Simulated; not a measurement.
# AlCu: geometry relaxation

AlCu (Fd-3m, 4 atoms in the cell), computed with DFT PBE, scalar-relativistic, plane waves, PAW, no spin polarisation.

The structure was made by a generator, so it may or may not be a known phase. Figures and captions count atoms from 1; the log counts them from 0 in places.

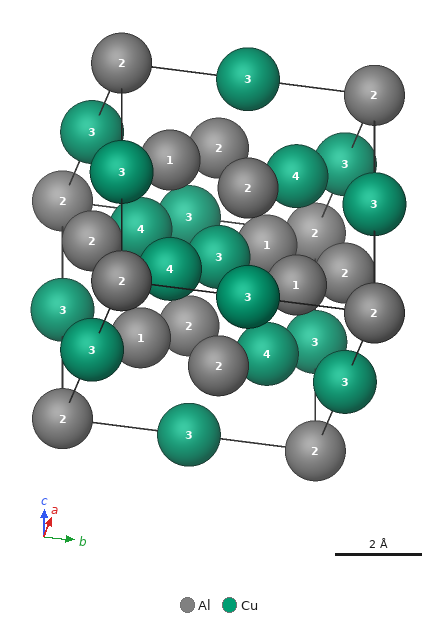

Figure 1. The starting structure (spheres-only view of the cell 4 times as large as that of the calculation, set on its symmetry axes, seen at an oblique angle; atoms are numbered from 1 in the order of the input).

### Input file
```yaml
crystal:
  lattice:
    - [0.0, 3.0328139762, 3.0328139762]
    - [3.0328139762, 0.0, 3.0328139762]
    - [3.0328139762, 3.0328139762, 0.0]
  atoms:
    - { symbol: Al, position: [0.25, 0.25, 0.25] }
    - { symbol: Al, position: [0.0, 0.0, 0.0] }
    - { symbol: Cu, position: [0.5, 0.5, 0.5] }
    - { symbol: Cu, position: [0.75, 0.75, 0.75] }
basis:
  ecutwfc: 420
kpoints:
  mp_grid: { grid: [14, 14, 14] }
hamiltonian:
  xc: pbe
scf:
  occupations: { method: gaussian, width: 0.1 }
output:
  forces: true
  stress: true
  eigenvalues: true
  write_density: true
  write_potential: true
  elf: true
  volumetric_format: npy
relax:
  adjacent_minimum: "off"
  f_tol: 0.01
  max_steps: 80
  cell: { stress_tol: 0.05 }
```

Machine: 1 thread of Intel Xeon (Sapphire Rapids), 32 GiB of memory available, shared host.

Run as:
```bash
dft run input.yaml --threads 1 --pin off --max-ram 2560MiB --backend cpu --events-out ev --progress --plain --runs-dir out
```

### What the program printed
```
Engine: dft, x86_64-unknown-linux-gnu
Pseudopotentials: kind: paw
Pseudopotential: Al, paw, valence charge 3, recommended cutoff 420 eV (normal), Al.paw
Pseudopotential: Cu, paw, valence charge 19, recommended cutoff 420 eV (normal), Cu.paw
Functional definition: PBE
  parameter kappa = 0.804
  parameter beta = 0.06672455060314922
  exchange = pbe_x(kappa = kappa, mu = beta*pi^2/3)
  correlation = pbe_c(beta = beta)
Crystal: 4 atoms, lattice volume = 55.791 Å³
Basis set: ecut = 420 eV, 1067 PW (Γ), exchange–correlation on 60×60×60 points (8 copies of the dense FFT grid, shifted against one another)
Bands: 27, of which v1, the nominal top of the filled ones, is band 22 counted from 1 (21 counted from 0)
Symmetry: 48 space group operations
Space group: Fd-3m (ITA 227), of the structure as read, at distance tolerance 3.8e-5 Å
k-points: 104 of 2744
Non-local potential: Al, projectors of the file, l = 0: 2, l = 1: 2, l = 2: 1
Non-local potential: Cu, projectors of the file, l = 0: 3, l = 1: 2, l = 2: 3, l = 3: 1
PAW form: soft (Blöchl's): semilocal exchange-correlation on the pseudo side does not see the compensation charge
PAW one-centre angular grid: Al, 110 points (default); XC on 64 Gauss nodes
PAW one-centre angular grid: Cu, 590 points (default); XC on 64 Gauss nodes
Initial density: superposition of atomic densities (neutral atoms: chi_scale 0, normalization atom), corrected by the library's trained network
Initial wavefunctions: pseudopotential atomic-orbital guess
Functional: x = pbe(κ = 0.804, μ = 0.2195149727645171), c = pbe(β = 0.06672455060314922)
SCF iter   1: F=—  HF=-14325.280062 eV  |F-HF|=—  |Δ(HF+E_count)|=         —  Δρ=6.93e-3  dr2=2.23e-2  ethr=1.77e-3  ⟨swp⟩=5.2  Hψ=11642  notcnv=0
preconditioner: auto → Kerker (q_TF=auto, 2.622 Å⁻¹)  [metal: Δε(μ)=0.022 eV  Ē_g=7.340 eV  σ=0.100 eV  W_gap=0.12  n_scr=14 (ndim 8)  ℏωp=26.3 eV  f_vac=0.000  D(μ)=2.02/eV (n_scr^D=14)]
SCF iter   2: F=—  HF=-14325.277486 eV  |F-HF|=—  |Δ(HF+E_count)|=   2.58e-3  Δρ=1.29e-3  dr2=1.70e-3  ethr=5.07e-5  ⟨swp⟩=2.4  Hψ=4961  notcnv=0
SCF iter   3: F=—  HF=-14325.276964 eV  |F-HF|=—  |Δ(HF+E_count)|=   5.22e-4  Δρ=1.22e-3  dr2=1.32e-3  ethr=3.86e-6  ⟨swp⟩=2.8  Hψ=4684  notcnv=0
SCF iter   4: F=—  HF=-14325.276688 eV  |F-HF|=—  |Δ(HF+E_count)|=   2.76e-4  Δρ=2.39e-4  dr2=4.67e-5  ethr=2.99e-6  ⟨swp⟩=2.4  Hψ=4021  notcnv=0
SCF iter   5: F=—  HF=-14325.276697 eV  |F-HF|=—  |Δ(HF+E_count)|=   9.06e-6  Δρ=6.43e-5  dr2=2.23e-6  ethr=1.06e-7  ⟨swp⟩=2.0  Hψ=4179  notcnv=0
SCF iter   6: F=—  HF=-14325.276697 eV  |F-HF|=—  |Δ(HF+E_count)|=   3.51e-7  Δρ=1.96e-5  dr2=1.88e-7  ethr=5.06e-9  ⟨swp⟩=2.2  Hψ=4436  notcnv=0
SCF iter   7: F=-14325.276697 eV  HF=-14325.276697 eV  |F-HF|=2.54e-9  |Δ(HF+E_count)|=   2.64e-8  Δρ=4.16e-6  dr2=8.37e-9  ethr=2.27e-10  ⟨swp⟩=8.8  Hψ=16560  notcnv=0
SCF 1 converged in 7 iterations: F = -14325.276697 eV  dr2 = 8.37e-9
  greatest PAW one-centre occupation: 1.000 electrons in one spin orbital (limit 2), on the Cu atom at site 3 (counted from 0), in its partial waves of l = 0
relax step   1: F+E_penalty+E_count = -14325.27669738 eV  Δ(F+E_penalty+E_count) = +0.000e0 eV  max|allowed force component| = 3.759e-18 eV/Å  Δτ_max = 0.0000 Å  P = -0.122 GPa  Ω = 55.791 Å³  (7 SCF iters, dr2 threshold 1.00e-7 eV, accepted)
Crystal: 4 atoms, lattice volume = 55.742 Å³
Initial density: handed on by an earlier stage of this run
Initial wavefunctions: those handed on with the density
iter 1 solved again at ethr=1.16e-7 eV; its pass at ethr=3.10e-3 eV (dr2=5.10e-5 eV) is discarded
SCF iter   1: F=—  HF=-14325.276746 eV  |F-HF|=—  |Δ(HF+E_count)|=         —  Δρ=3.50e-4  dr2=5.35e-5  ethr=1.16e-7  ⟨swp⟩=1.0  Hψ=10683  notcnv=0
preconditioner: auto → Kerker (q_TF=auto, 2.623 Å⁻¹)  [metal: Δε(μ)=0.020 eV  Ē_g=7.288 eV  σ=0.100 eV  W_gap=0.11  n_scr=14 (ndim 8)  ℏωp=26.3 eV  f_vac=0.000  D(μ)=2.02/eV (n_scr^D=14)]
SCF iter   2: F=—  HF=-14325.276755 eV  |F-HF|=—  |Δ(HF+E_count)|=   8.94e-6  Δρ=6.12e-5  dr2=3.28e-6  ethr=1.16e-7  ⟨swp⟩=2.1  Hψ=3535  notcnv=0
SCF iter   3: F=—  HF=-14325.276747 eV  |F-HF|=—  |Δ(HF+E_count)|=   8.31e-6  Δρ=5.19e-5  dr2=2.01e-6  ethr=7.45e-9  ⟨swp⟩=2.2  Hψ=3846  notcnv=0
SCF iter   4: F=—  HF=-14325.276747 eV  |F-HF|=—  |Δ(HF+E_count)|=   3.60e-7  Δρ=1.21e-5  dr2=6.50e-8  ethr=4.57e-9  ⟨swp⟩=2.5  Hψ=3932  notcnv=0
iter 5 did not close the SCF: its close was put off for the readings that it lacked (scf_convergence_deferred on its scf_iter line)
SCF iter   5: F=-14325.276747 eV  HF=-14325.276747 eV  |F-HF|=4.58e-10  |Δ(HF+E_count)|=   4.27e-8  Δρ=1.79e-6  dr2=2.96e-9  ethr=1.48e-10  ⟨swp⟩=2.1  Hψ=4114  notcnv=0
SCF iter   6: F=-14325.276747 eV  HF=-14325.276747 eV  |F-HF|=1.09e-10  |Δ(HF+E_count)|=  5.28e-10  Δρ=5.10e-7  dr2=2.10e-10  ethr=6.72e-12  ⟨swp⟩=4.1  Hψ=14314  notcnv=0
SCF 2 converged in 6 iterations: F = -14325.276747 eV  dr2 = 2.10e-10
relax step   2: F+E_penalty+E_count = -14325.27674656 eV  Δ(F+E_penalty+E_count) = -4.918e-5 eV  max|allowed force component| = 2.898e-17 eV/Å  Δτ_max = 0.0000 Å  P = -0.033 GPa  Ω = 55.742 Å³  energy of the carried Pulay correction = +2.548e-5 eV  (6 SCF iters, dr2 threshold 3.70e-8 eV, accepted)
Initial wavefunctions: pseudopotential atomic-orbital guess (no wavefunctions were taken with the density)
iter 1 solved again at ethr=3.79e-8 eV; its pass at ethr=3.10e-3 eV (dr2=1.67e-5 eV) is discarded
SCF iter   1: F=—  HF=-14325.276715 eV  |F-HF|=—  |Δ(HF+E_count)|=         —  Δρ=1.48e-6  dr2=2.99e-10  ethr=3.79e-8  ⟨swp⟩=3.0  Hψ=18446  notcnv=0
eigensolver tolerance schedule: the retry pair's looser diagonalisation over-reported the residual by 55726.35 of it (diagonalisation noise at 2.13 of the residual, at the tolerance the schedule requests for it); recorded, not acted on — ethr = c·dr2/N_el stays at c = 1.0e-1
preconditioner: auto → Kerker (q_TF=auto, 2.623 Å⁻¹)  [metal: Δε(μ)=0.020 eV  Ē_g=7.290 eV  σ=0.100 eV  W_gap=0.11  n_scr=14 (ndim 8)  ℏωp=26.3 eV  f_vac=0.000  D(μ)=2.02/eV (n_scr^D=14)]
SCF iter   2: F=—  HF=-14325.276720 eV  |F-HF|=—  |Δ(HF+E_count)|=   5.23e-6  Δρ=1.56e-6  dr2=1.02e-9  ethr=1.00e-12  ⟨swp⟩=3.0  Hψ=6878  notcnv=0
SCF iter   3: F=—  HF=-14325.276720 eV  |F-HF|=—  |Δ(HF+E_count)|=  1.46e-11  Δρ=4.09e-7  dr2=9.25e-11  ethr=1.00e-12  ⟨swp⟩=2.6  Hψ=4232  notcnv=0
iter 4 did not close the SCF: its close was put off for the readings that it lacked (scf_convergence_deferred on its scf_iter line)
SCF iter   4: F=-14325.276720 eV  HF=-14325.276720 eV  |F-HF|=1.27e-11  |Δ(HF+E_count)|=  4.00e-11  Δρ=7.48e-8  dr2=6.61e-12  ethr=1.00e-12  ⟨swp⟩=2.2  Hψ=4107  notcnv=0
iter 5 did not close the SCF: its close was put off for the readings that it lacked (scf_convergence_deferred on its scf_iter line)
SCF iter   5: F=-14325.276720 eV  HF=-14325.276720 eV  |F-HF|=5.46e-12  |Δ(HF+E_count)|=  3.64e-12  Δρ=4.91e-8  dr2=1.78e-12  ethr=1.00e-12  ⟨swp⟩=1.0  Hψ=2808  notcnv=0
iter 6 did not close the SCF: its close was put off for the readings that it lacked (scf_convergence_deferred on its scf_iter line)
SCF iter   6: F=-14325.276720 eV  HF=-14325.276720 eV  |F-HF|=3.64e-12  |Δ(HF+E_count)|=    0.00e0  Δρ=1.25e-8  dr2=1.17e-13  ethr=1.00e-12  ⟨swp⟩=1.0  Hψ=2808  notcnv=0
iter 7 did not close the SCF: its close was put off for the readings that it lacked (scf_convergence_deferred on its scf_iter line)
SCF iter   7: F=-14325.276720 eV  HF=-14325.276720 eV  |F-HF|=3.64e-12  |Δ(HF+E_count)|=  1.82e-12  Δρ=1.25e-9  dr2=6.28e-16  ethr=1.00e-12  ⟨swp⟩=1.0  Hψ=2808  notcnv=0
SCF iter   8: F=-14325.276720 eV  HF=-14325.276720 eV  |F-HF|=1.82e-12  |Δ(HF+E_count)|=    0.00e0  Δρ=4.10e-10  dr2=1.08e-16  ethr=1.00e-12  ⟨swp⟩=2.0  Hψ=7311  notcnv=0
SCF 3 converged in 8 iterations: F = -14325.276720 eV  dr2 = 1.08e-16
relax step   3: F+E_penalty+E_count = -14325.27672000 eV  Δ(F+E_penalty+E_count) = +2.656e-5 eV  max|allowed force component| = 2.725e-17 eV/Å  Δτ_max = 0.0000 Å  P = -0.033 GPa  Ω = 55.742 Å³  stress off target by 3.26e-2 GPa  SCF on the basis re-selected at this cell (its energy is not comparable with the rows above)  (8 SCF iters)
```

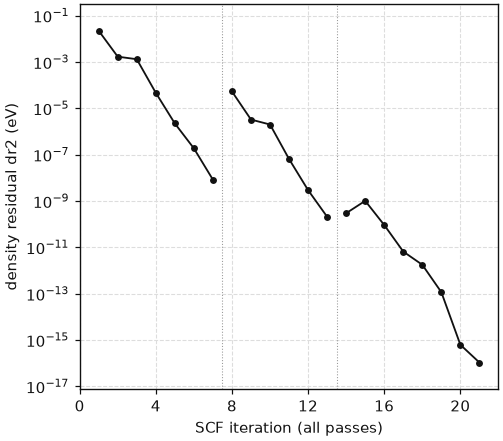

Figure 2. Convergence of the self-consistent field: density residual dr2 against the SCF iteration. The dotted lines part the SCF passes of the relaxation: geometry steps, rejected trials and re-solves on a re-selected basis. The passes take 7, 6 and 8 iterations.

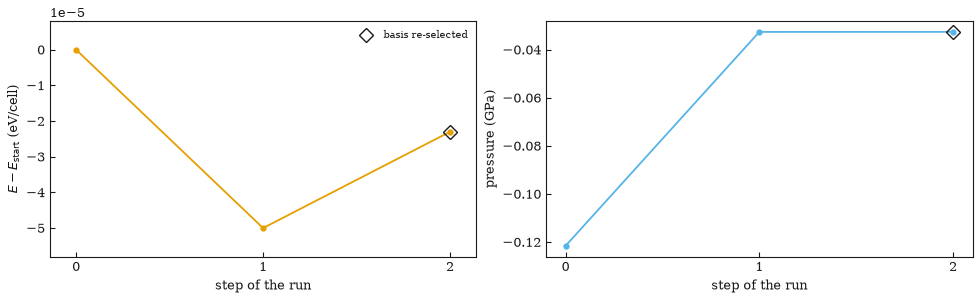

Figure 3. Progress of the relaxation, step by step (the first geometry is step 0 here and step 1 in the log). Over 1 geometry step the energy falls by 0.1 meV per cell of the calculation. All forces vanish by symmetry, so only the cell relaxes. The pressure goes from −0.12 to −0.03 GPa. No atom moves by more than 0.005 Å relative to the cell. The volume changes by −0.1 %, with a = b = c 6.066 → 6.064 Å (0.0 %). The space group stays Fd-3m (No. 227). A last SCF at the same geometry on a re-selected plane-wave basis shifts the energy by +0.0 meV per cell of the calculation.

```
basis re-selected at this cell: Δ(F+E_penalty+E_count) = +2.656e-5 eV, ΔP = +0.000 GPa vs the last step (what re-selecting the basis moved, of the pressure what is left beyond the Pulay correction that the steps carried, after the strain that the cell walked since its last selection, with what the two solves' SCF thresholds leave and, on support functions, any second-order correction that the steps lacked; it is no measure of the basis error at this ecutwfc). This SCF's stress stands 3.26e-2 GPa from its target on what of the cell is left free (relax.cell.stress_tol is 5.00e-2 GPa) and its largest allowed force component is 2.72e-17 eV/Å (relax.f_tol is 1.00e-2 eV/Å): within both
SCF converged after 8 iterations
Free energy (F): -14325.276720 eV
Harris-Foulkes:  -14325.276720 eV  (|F-HF|=1.82e-12)
Internal energy: -14325.266619 eV  (E = F + TS)
E sigma→0 (E₀):  -14325.271670 eV
Entropy (-TS):   -0.010101 eV (-2.525 meV/atom)
Fermi energy:    12.382769 eV
--- Per-component energies (eV) ---
  E_band       = -873.552420
  E_kinetic    = 645.572618
  E_local      = -10894.884567  (includes V_loc(G=0)·N_el)
  E_nonlocal   = 800.766995
  E_hartree    = 4888.309770
  E_xc         = -258.608508
  E_vxc        = -289.079375  (∫ρ·V_xc dr)
  E_paw        = -4261.327634  (= ΣΔE_a)
  E_vpaw       = -912.548238  (= ΣTr[D̂ρ^β])
  E_aug_tail   = 0.000608  (compensation charges beyond the density's cutoff)
  E_ewald      = -5245.095901
  E_smearing   = -0.010101  (= −TS)
  E_closure    = 0.000000  (closes the sum)
  Σ components = -14325.276720   (vs F -14325.276720, Δ=0.00e0)
--- Forces (eV/Å), atoms counted from 1 ---
  atom   1  Al     0.00000000    -0.00000000    -0.00000000
  atom   2  Al     0.00000000     0.00000000     0.00000000
  atom   3  Cu     0.00000000    -0.00000000    -0.00000000
  atom   4  Cu     0.00000000     0.00000000     0.00000000
  max |Σ_I F_I| component: 2.89e-18 eV/Å
--- Stress (GPa, compression-positive) ---
       -0.032578       0.000000       0.000000
        0.000000      -0.032578      -0.000000
        0.000000      -0.000000      -0.032578
  P = ⅓ Tr σ = -0.0326 GPa (-0.326 kbar)
--- Band table (eV; the first three rows and the last of 104) ---
  k-point 0: bands = ["-101.0750", "-101.0689", "-58.4532", "-58.4532", "-58.4532", "-58.4309", "-58.4309", "-58.4309", "1.2363", "8.0245", "8.0245", "8.0245", "8.0623", "8.0623", "8.4286", "8.4286", "8.4286", "9.3544", "9.3544", "13.2871", "13.2871", "13.2871", "14.1737", "14.1737", "14.1737", "15.0493", "15.5292"]
  k-point 1: bands = ["-101.0749", "-101.0690", "-58.4533", "-58.4533", "-58.4531", "-58.4310", "-58.4308", "-58.4308", "1.2989", "7.9500", "7.9500", "8.0023", "8.1447", "8.1447", "8.3645", "8.4279", "8.4279", "9.3524", "9.3524", "12.5283", "13.1418", "13.1418", "14.1469", "14.3706", "14.3706", "15.4456", "15.9835"]
  k-point 2: bands = ["-101.0748", "-101.0691", "-58.4536", "-58.4536", "-58.4528", "-58.4313", "-58.4306", "-58.4306", "1.4861", "7.8696", "7.8696", "7.8769", "8.2142", "8.2361", "8.2361", "8.4398", "8.4398", "9.3455", "9.3455", "11.4733", "12.9001", "12.9001", "13.8421", "14.6431", "14.6431", "16.0708", "16.1585"]
  k-point 103: bands = ["-101.0720", "-101.0720", "-58.4567", "-58.4567", "-58.4421", "-58.4421", "-58.4275", "-58.4275", "5.3350", "5.3350", "6.6643", "6.6643", "8.2709", "8.2709", "8.4237", "8.4237", "9.1840", "9.1840", "9.2462", "9.2462", "9.3181", "9.3181", "14.4267", "14.4267", "15.8763", "15.8763", "20.3958"]
--- Relaxed structure (2 steps of the walk, 2 accepted, 1 SCFs on fresh bases) ---
  F+E_penalty+E_count = -14325.27672000 eV   max|allowed force component| = 2.725e-17 eV/Å   (the final SCF, on the basis selected at the relaxed cell)
  cell:  # Å, volume = 55.7422 Å³
    - [4.876430265857107e-35, 3.0319217336064694, 3.0319217336064694]
    - [3.0319217336064694, 2.6273012044617884e-35, 3.0319217336064694]
    - [3.0319217336064694, 3.0319217336064694, -1.5723999632763732e-35]
  atoms:
    - { symbol: Al, position: [0.25, 0.25, 0.25] }
    - { symbol: Al, position: [2.013411099062024e-35, -6.904305000890308e-36, -2.013411099062024e-35] }
    - { symbol: Cu, position: [0.5, 0.5, 0.5] }
    - { symbol: Cu, position: [0.75, 0.75, 0.75] }
```

### Trajectory as extended XYZ (Å, eV, eV/Å), 3 frames, from step=1 to step=3
```
4
Lattice="0.0000 3.0328 3.0328 3.0328 0.0000 3.0328 3.0328 3.0328 0.0000" Properties=species:S:1:pos:R:3:forces:R:3 step=1 energy=-14325.27670 pressure_GPa=-0.12
Al    1.5164    1.5164    1.5164    0.0000   0.0000   0.0000
Al    0.0000    0.0000    0.0000    0.0000   0.0000   0.0000
Cu    3.0328    3.0328    3.0328    0.0000   0.0000   0.0000
Cu    4.5492    4.5492    4.5492    0.0000   0.0000   0.0000
4
Lattice="0.0000 3.0319 3.0319 3.0319 0.0000 3.0319 3.0319 3.0319 0.0000" Properties=species:S:1:pos:R:3:forces:R:3 step=2 energy=-14325.27675 pressure_GPa=-0.03
Al    1.5160    1.5160    1.5160    0.0000   0.0000   0.0000
Al    0.0000    0.0000    0.0000    0.0000   0.0000   0.0000
Cu    3.0319    3.0319    3.0319    0.0000   0.0000   0.0000
Cu    4.5479    4.5479    4.5479    0.0000   0.0000   0.0000
4
Lattice="0.0000 3.0319 3.0319 3.0319 0.0000 3.0319 3.0319 3.0319 0.0000" Properties=species:S:1:pos:R:3:forces:R:3 step=3 energy=-14325.27672 pressure_GPa=-0.03
Al    1.5160    1.5160    1.5160    0.0000   0.0000   0.0000
Al    0.0000    0.0000    0.0000    0.0000   0.0000   0.0000
Cu    3.0319    3.0319    3.0319    0.0000   0.0000   0.0000
Cu    4.5479    4.5479    4.5479    0.0000   0.0000   0.0000
```

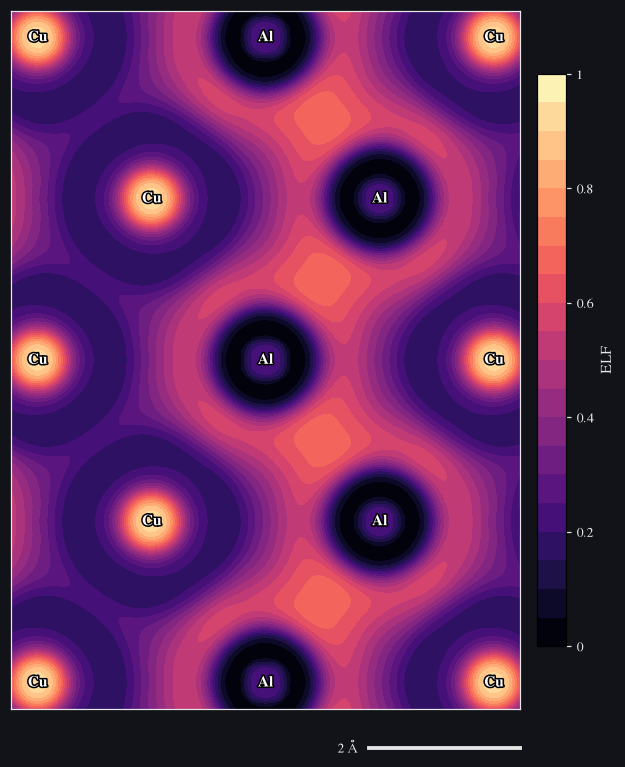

Figure 4. ELF on the (110) plane of the conventional cell. The section cuts through Al and Cu sites. Al–Al (2.63 Å): the ELF peaks at about 0.70 between the atoms. Al–Cu (2.63 Å): the ELF is about 0.40 at the midpoint, which marks nearly free electrons, as in a simple metal. Cu–Cu (2.63 Å): the ELF is about 0.25 at the midpoint (no shared electron pair). The strong features right at Cu lie inside the PAW spheres (semicore, d or f shells) and say nothing about bonding. Core electrons are frozen (PAW), so the fields are smoothed inside the atomic spheres.

### Summary

| quantity | value |
| --- | --- |
| outcome | converged |
| space group (tolerance 0.01 Å) | Fd-3m (227) |
| electrons treated | 44 |
| free energy | −14325.2767 eV |
| Fermi energy | 12.383 eV |
| gap on the k-point mesh | none (metallic) |
| pressure | −0.03 GPa |
| final volume | 55.74 Å³ |
| largest force (length of the vector) at the end | under 0.001 eV/Å |
| final cell | a = 4.288 Å, b = 4.288 Å, c = 4.288 Å, α = 60.00°, β = 60.00°, γ = 60.00° |
| wall time | 17 s |
| peak memory | 0.49 GiB |
